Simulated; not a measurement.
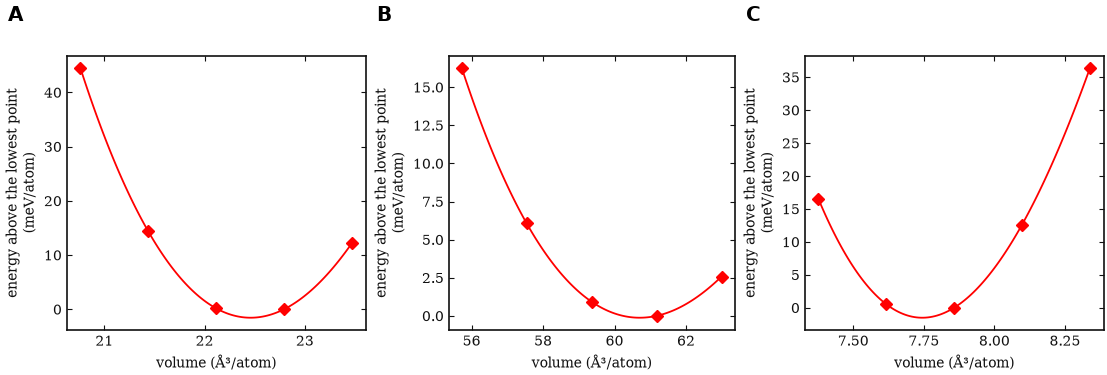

Each panel shows the energy above the lowest point against volume for one of these solids: Hf, Fm-3m (No. 225); I, Fd-3m (No. 227); SiO₂, Fm-3m (No. 225).

Calculation (development build): equation of state of a cubic crystal from periodic Kohn-Sham density functional theory without spin, third-order Birch-Murnaghan fit to the free energies; pressure of the converged LAPW basis. Level: r2SCAN.

**Which panel belongs to which solid?**

A is Hf (energy above the lowest point from 0.0 meV/atom to 44.5 meV/atom, V0 22.46 Å³/atom, B0 103 GPa); B is I (energy above the lowest point from 0.0 meV/atom to 16.3 meV/atom, V0 60.7 Å³/atom, B0 10.8 GPa); C is SiO₂ (energy above the lowest point from 0.0 meV/atom to 36.4 meV/atom, V0 7.744 Å³/atom, B0 304 GPa).

For Hf, limits of the calculation: cubic model structure, not the ambient form.

For I, limits of the calculation: cubic model structure, not the ambient form; no spin polarisation, a magnetic state may lie lower.

For SiO₂, limits of the calculation: cubic model structure, not the ambient form.
